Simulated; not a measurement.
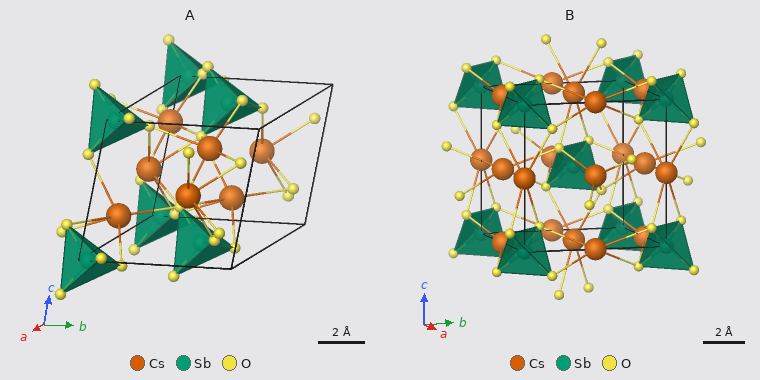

Two structures of Cs₃SbO₄, each relaxed to rest (conventional cells in solid outline, small ones repeated, not to one scale). Method: DFT, PBEsol, plane waves, PAW, without spin polarisation.

> Which two forms are compared?

A: 16 atoms a cell on a base-centred monoclinic lattice, C2. B: 16 atoms a cell on a body-centred cubic lattice, I-43m.

> A or B: which is lower in energy?

A is lower, by 74 meV/atom at this level of theory (energies at zero smearing). Volumes: A 26.1, B 24.9 Å³/atom.

One or both may be structure types tried for this composition rather than known phases.

Cost: of two timed runs behind this (PBEsol relaxation), the shorter needed 82 s of wall time and the longer 13 min, on 4 threads of Intel Xeon at 2.5 GHz (Skylake/Cascade Lake). Shared hosts; development build.
